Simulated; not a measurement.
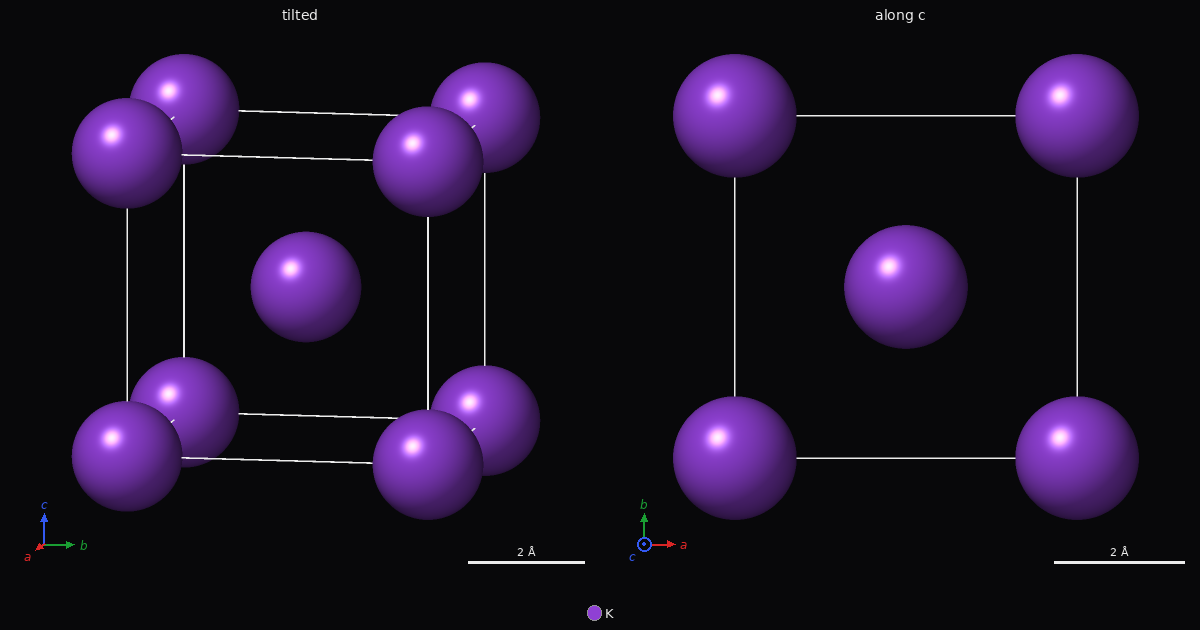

We look at a spheres-only model of the crystal slightly off an axis and along the c axis. Atoms at the boundary of the conventional unit cell (the box) are drawn once for each face, edge or corner they touch.

Cell parameters: a = 5.305 Å, b = 5.305 Å, c = 5.305 Å, α = 90.00°, β = 90.00°, γ = 90.00°.

**What is the number of atoms per cell?**

2 (potassium), counting shared atoms by their share.

**State the lattice type.**

Body-centred cubic.

**What is the Hermann-Mauguin symbol of the space group?**

Im-3m (No. 229), with K on 2a.

**To which structure type does it belong?**

Body-centred cubic (W type).

Starting structure: the standard structure of this element. The cell was then set to another volume. A calculation with the program used it as input.

The HSE06 single point behind this took 8.5 s (wall time) on 4 threads (processor not recorded). The program was a development build.
